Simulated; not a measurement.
NiF$_{2}$: several calculations on one system

## 1. Relaxation

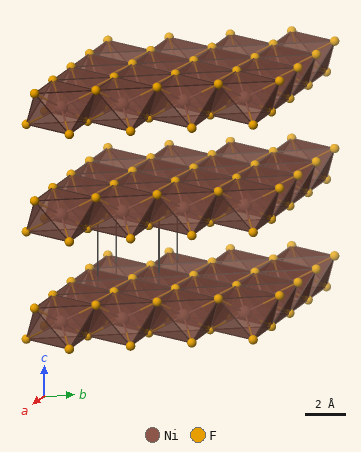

Starting structure of solid NiF₂ (built on the CdI2 type). Style: polyhedral. Shown: the cell of the calculation, repeated 3 × 3 × 2 with one cell outlined, slightly off an axis.

Case: volume × 1.100.

Method: DFT PBE+U, scalar-relativistic, plane waves, PAW.

Input file:
```yaml
crystal:
  lattice:
    - [3.1570188696, 0.0, 0.0]
    - [-1.5785094348, 2.7340585413, 0.0]
    - [0.0, 0.0, 5.5258961904]
  atoms:
    - { symbol: Ni, position: [0.0, 0.0, 0.0], spin: 1.94 }
    - { symbol: F, position: [0.3333333333, 0.6666666667, 0.1796590063] }
    - { symbol: F, position: [0.6666666667, 0.3333333333, 0.8203409937] }
basis:
  ecutwfc: 420
  ecutrho_ratio: 4
kpoints:
  mp_grid: { grid: [10, 10, 6] }
hamiltonian:
  xc: pbe
  hubbard:
    sites:
      - { species: Ni, l: d, u_eff: 6.2, starting_ns: start.occupation_matrices }
    ns_hold: { iters: 6 }
scf:
  occupations: { method: gaussian, width: 0.05 }
  lower_state_search: "off"
output:
  forces: true
  stress: true
  eigenvalues: true
  populations: true
magnetization:
  spin_polarized: true
relax:
  f_tol: 0.01
  max_steps: 40
  cell: { stress_tol: 0.1, fix: [volume] }
```

Launched with:
```bash
dft run input.yaml --threads 2 --pin off --max-ram 2662MiB --backend cpu --events-out ev --progress --plain --runs-dir out
```

Q: What does the optimiser find from here?

A: The largest moves relative to the cell, 0.028 Å, are those of F2 and F3. F2 goes along −c. Ni stays in place. The drawn cell changes at constant volume: a = b 3.157 → 3.128 Å (−0.9 %), c 5.526 → 5.628 Å (+1.8 %). Some distances before and after: Ni1–F2 2.076 → 2.057 Å. The space group stays P-3m1 (No. 164). After 4 accepted moves (6 points after the start) the energy has fallen by 8.8 meV per cell of the calculation. The largest force component goes from 0.21 to 0.00059 eV/Å. Pressure: −2.17 GPa at the start and −0.13 GPa at the end. The SCF was repeated twice at an unchanged geometry on a basis and grid sized afresh for the cell, which shifted the energy by 0.5 meV per cell of the calculation at most.

Step by step:

| step | E − E(0), meV/atom | largest force component, eV/Å | pressure, GPa | note |
| --- | --- | --- | --- | --- |
| 0 | 0.00 | 0.2105 | -2.17 |  |
| 1 | -1.89 | 0.0995 | -1.30 |  |
| 2 | -2.67 | 0.0158 | -0.24 |  |
| 3 | -2.68 | 0.0039 | -0.28 |  |
| 4 | -2.86 | 0.0035 | -0.26 | same geometry, new basis |
| 5 | -2.89 | 0.0007 | -0.13 |  |
| 6 | -2.92 | 0.0006 | -0.13 | same geometry, new basis |

Final geometry:

```xyz
3
Lattice="3.1283 0.0000 0.0000 -1.5641 2.7091 0.0000 0.0000 0.0000 5.6280" Properties=species:S:1:pos:R:3 pbc="T T T"
Ni    1.5641    2.7091    0.0000
F     0.0000    1.8061    0.9836
F     1.5641    0.9030    4.6444
```

After the run, drawn alike:

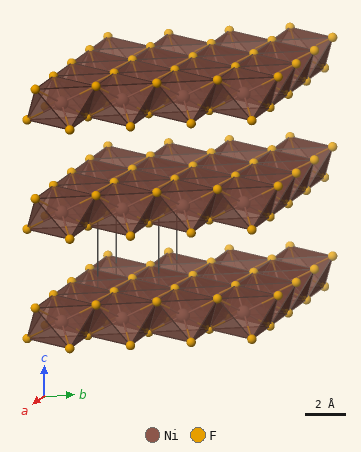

Limits of the set-up: without a dispersion correction the spacing of layers or molecules that only dispersion holds together is unreliable.

## 2. Relaxation

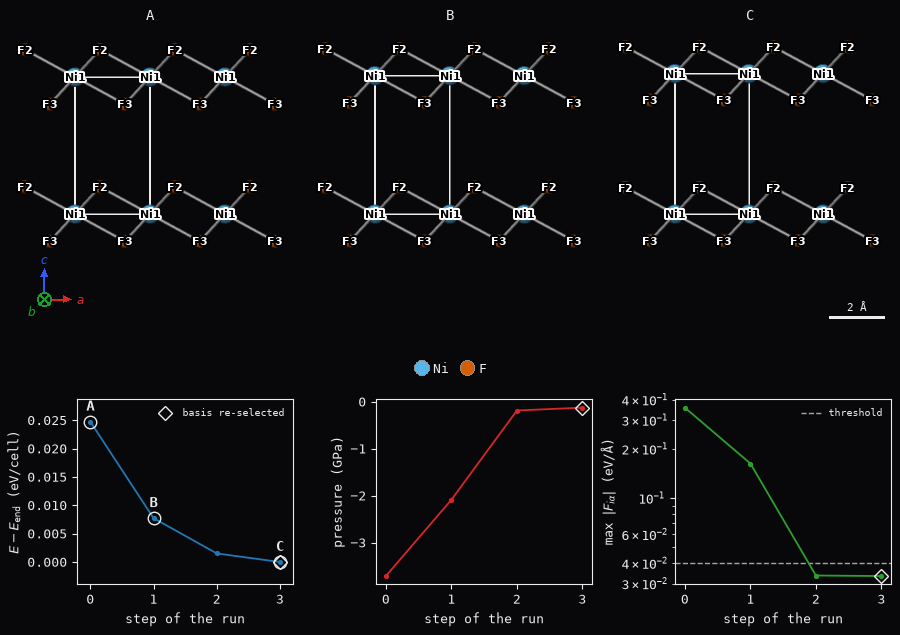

Frames of a relaxation of a crystal of NiF₂ (built on the CdI2 type), marked on the history of the run. A ball-and-stick model of the cell of the calculation, repeated 2 × 1 × 1 with one cell outlined, seen along the b axis.

Case: volume 14.638 Å^3/atom.

All numbers below come from DFT PBE+U, scalar-relativistic, plane waves, PAW.

The input:
```yaml
crystal:
  lattice:
    - [3.1756405457, 0.0, 0.0]
    - [-1.5878202729, 2.7501853859, 0.0]
    - [0.0, 0.0, 5.0282374669]
  atoms:
    - { symbol: Ni, position: [0.0, 0.0, 0.0], spin: 1.94 }
    - { symbol: F, position: [0.3333333333, 0.6666666667, 0.1989209657] }
    - { symbol: F, position: [0.6666666667, 0.3333333333, 0.8010790343] }
basis:
  ecutwfc: 420
  ecutrho_ratio: 4
kpoints:
  mp_grid: { grid: [10, 10, 6] }
hamiltonian:
  xc: pbe
  hubbard:
    sites:
      - { species: Ni, l: d, u_eff: 6.2, starting_ns: start.occupation_matrices }
    ns_hold: { iters: 6 }
scf:
  occupations: { method: gaussian, width: 0.05 }
  lower_state_search: "off"
output:
  forces: true
  stress: true
  eigenvalues: true
  populations: true
magnetization:
  spin_polarized: true
relax:
  f_tol: 0.04
  max_steps: 40
  cell: { stress_tol: 0.4, fix: [volume] }
```

Command:
```bash
dft run input.yaml --threads 2 --pin off --max-ram 2662MiB --backend cpu --events-out ev --progress --plain --runs-dir out
```

Describe the path.

Answer. The largest moves relative to the cell, 0.050 Å, are those of F2 and F3. F2 goes along −c. Ni stays in place. The drawn cell changes at constant volume: a = b 3.176 → 3.136 Å (−1.2 %), c 5.028 → 5.155 Å (+2.5 %). Among the contacts that change: Ni1–F2 2.089 → 2.057 Å. The space group stays P-3m1 (No. 164). After 2 accepted moves (3 points after the start) the energy has fallen by 24.8 meV per cell of the calculation. The largest force component goes from 0.36 to 0.033 eV/Å. The pressure goes from −3.71 to −0.13 GPa. The SCF was repeated once at an unchanged geometry on a basis and grid sized afresh for the cell, which shifted the energy by 1.5 meV per cell of the calculation at most. Energy changes below include the shifts from bases selected anew. From step 0 to 1: F atoms move most (0.02 Å), energy −17.0 meV per cell of the calculation. From step 1 to 3: F atoms move most (0.02 Å), energy −7.7 meV per cell of the calculation.

Limits of the set-up: without a dispersion correction the spacing of layers or molecules that only dispersion holds together is unreliable.

## 3. A change

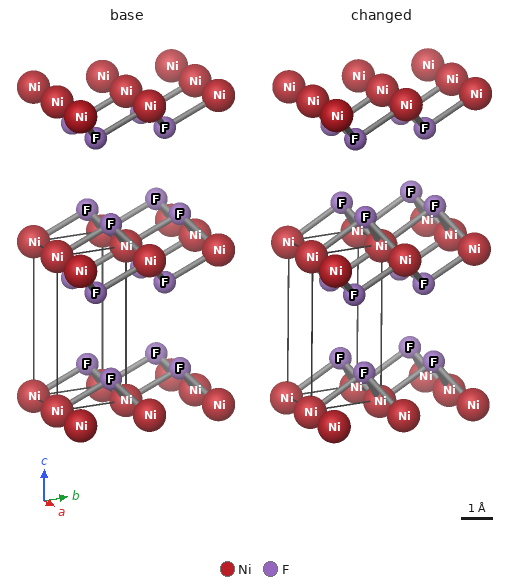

Left: crystalline NiF₂ (built on the CdI2 type). Right: the same structure after one change, at the same scale. Style: ball-and-stick. Shown: the cell of the calculation, repeated 2 × 2 × 2 with one cell outlined, slightly off an axis.

The calculation used an electronic-structure code, DFT PBE+U, scalar-relativistic, plane waves, PAW. Settings: plane-wave cutoff 420 eV; k-point mesh 10 × 10 × 6; occupations gaussian; smearing width 0.05 eV; U Ni 6.2 eV; collinear spin.

> What was changed?

The cell is strained by +1.6 % roughly along [2 2 1], −0.1 % along [2 3 −2], −1.0 % along [2 −1 0] (volume +0.5 %) and atoms are displaced by up to 0.18 Å (root mean square over those that move 0.16 Å) relative to the cell: Ni 0.12 Å roughly along [−2 0 −1]. No relaxation follows.

> How do the computed properties respond?

The energy rises by 108 meV per atom. Pressure: 0.1 GPa before, −5.9 GPa after. The principal stresses (compression positive) are −2.2 GPa roughly along [3 −3 1], −5.5 GPa roughly along [3 3 1], −10.1 GPa along [2 1 −3]. The largest force is 1.7 eV/Å, on an F atom. The forces mostly point back along the displacements (cosine −0.89). The absolute magnetisation stays at 2.02 μB per cell. Near-neighbour distances before and after: F–Ni 2.055 → 1.965 to 2.255 Å. The space group (tolerance 0.01 Å) goes from P-3m1 (No. 164) to P1 (No. 1).

Limits of the set-up: without a dispersion correction the spacing of layers or molecules that only dispersion holds together is unreliable.

Wall time of the runs with 3 atoms in the input: PBE+U fixed-volume relaxation (3 runs), 23 to 41 s each; PBE+U single point, 64 s. They ran on 2 threads of Arm Neoverse V2. This isn't a like-for-like benchmark. The hosts were shared with other jobs. The program was a development build.
